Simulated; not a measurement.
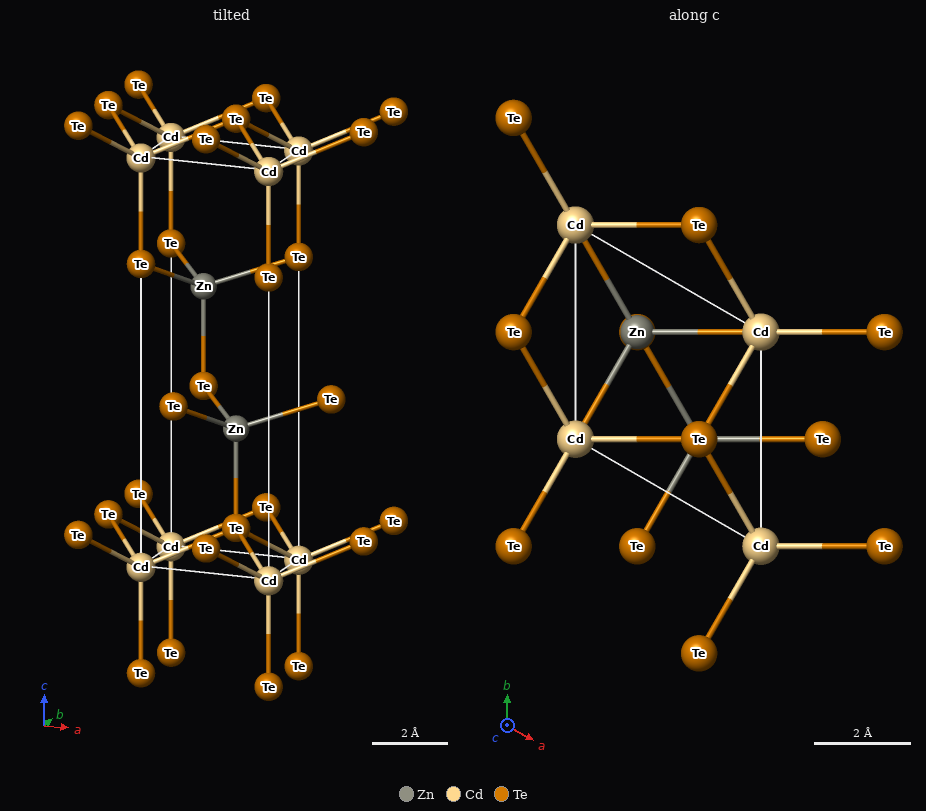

An orthographic ball-and-stick view of the structure, slightly off an axis and along the c axis. The lines enclose the conventional unit cell; boundary atoms appear with their images. Some atoms of the next cells are drawn as well. Cell: a = 4.47 Å, b = 4.47 Å, c = 11.00 Å, α = 90.00°, β = 90.00°, γ = 120.00°.

The model was built from a structure type filled with these elements by a generator (whether the compound takes this form wasn't checked). Earlier steps of the study may have refined or changed the cell and positions. It was run through an electronic-structure code as a DFT input.

### Give a description of the structure.

The formula is Zn2CdTe3. It is primitive hexagonal, space group P3m1 (No. 156). Content of the cell: 2 Zn, 1 Cd, 3 Te (Z = 1). Zn is coordinated by four Te in a tetrahedral arrangement at about 2.7 Å. The Cd atoms are each bonded to four Te in a distorted tetrahedral arrangement at about 2.8 Å. Te takes three kinds of site: 1a with three Zn and one Cd in a tetrahedral arrangement (about 2.7 Å to Zn, 2.8 Å to Cd); 1b with four Zn in a tetrahedral arrangement at about 2.7 Å; 1c with three Cd and one Zn in a distorted tetrahedral arrangement (about 2.8 Å to Cd, 2.7 Å to Zn). The bonds build a three-dimensional framework.

Setup: DFT PBE, scalar-relativistic, plane waves, PAW; a cutoff energy of 420 eV, Brillouin-zone sampling on a 6×6×4 mesh, Gaussian smearing of 0.02 eV, no spin polarisation.

### Does it come out as a metal, or with a gap?

A semiconductor at this level, with a gap of 0.71 eV, direct.

### Give the Bader charge of each element.

Zn +0.54 e; Cd +0.50 e; Te -0.53 e.

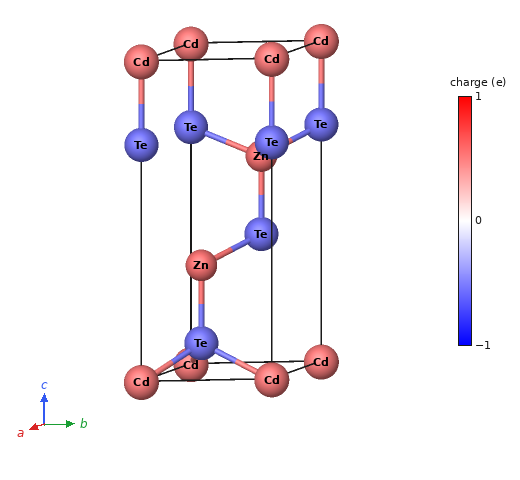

The atoms coloured by those charges. The run's cell of 6 atoms is drawn.

### Does this geometry sit at a stationary point of the energy?

Yes. All forces vanish to within 0.01 eV/Å. The pressure is 0.0 GPa, close to zero.

Timing: the PBE single point behind this (6 atoms in its input) needed 3.4 min of wall time on one thread of Intel Xeon Platinum 8259CL (Skylake/Cascade Lake), with a peak memory of 1.1 GiB. Launch command: `dft run input.yaml --threads 1 --pin off --max-ram 2560MiB --backend cpu --events-out ev --progress --plain --runs-dir out`. The host was shared with other jobs. The program was a development build.
